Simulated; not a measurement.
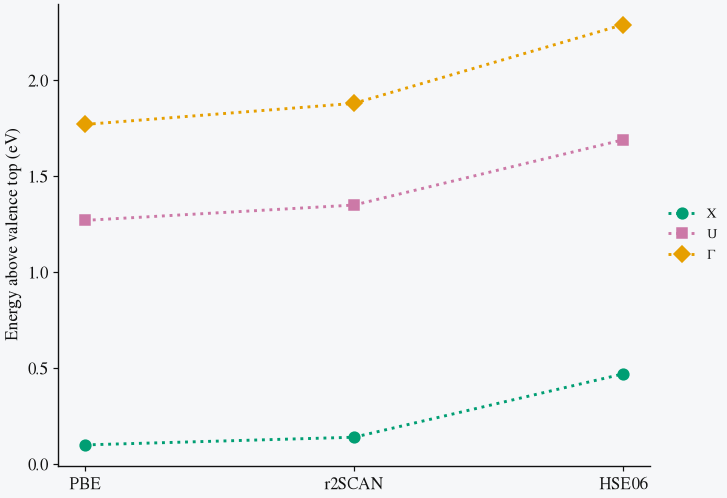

Lowest conduction level at each named k point, counted from the valence-band top at W, by several methods on one cell of zincblende SnS, space group F-43m, 2 atoms in the primitive cell, relaxed with r2SCAN; cubic a = 6.480 Å. All runs are without spin-orbit coupling and carry no moments.

> Does HSE06 shift these levels rigidly from PBE?

The shifts are +0.37 eV at X, +0.42 eV at U and +0.52 eV at Γ, and at points that aren't plotted +0.56 eV (L) and +0.54 eV (W): over the named points that both runs hold, a spread of 0.19 eV on a mean of 0.48 eV, so one shift doesn't describe them.

> How do the methods rank at X?

From low to high: PBE 0.10, r2SCAN 0.14, HSE06 0.47 eV. Too close to rank are PBE against r2SCAN (different cutoffs).

> Do the methods agree on which of these conduction levels is lowest?

Yes: all put it at X.

| method | program | X (eV) | U (eV) | Γ (eV) |
| --- | --- | --- | --- | --- |
| PBE | unnamed code | 0.10 | 1.27 | 1.77 |
| r2SCAN | unnamed code | 0.14 | 1.35 | 1.88 |
| HSE06 | unnamed code | 0.47 | 1.69 | 2.29 |

Settings. PBE: built-in PAW set, 8×8×8 k mesh, 420 eV cutoff, Fermi-Dirac smearing of 0.02 eV. r2SCAN: built-in PAW set, 8×8×8 k mesh, 500 eV cutoff, Fermi-Dirac smearing of 0.02 eV. HSE06: built-in PAW set, 6×6×6 k mesh, 420 eV cutoff, Fermi-Dirac smearing of 0.02 eV.

Spin-orbit coupling is left out, which matters for Sn. The usual form of SnS is layered orthorhombic. LDA, GGA and most meta-GGA functionals understate gaps. r2SCAN and HSE06: the PAW data sets were made with another functional.

Wall times with 2 atoms in the input: PBE single point, 3 s; r2SCAN single point, 5.6 s; HSE06 single point, 1.8 min. They ran on 2 threads (processor not recorded). The times give a sense of scale, and aren't a controlled comparison. The program was a development build.
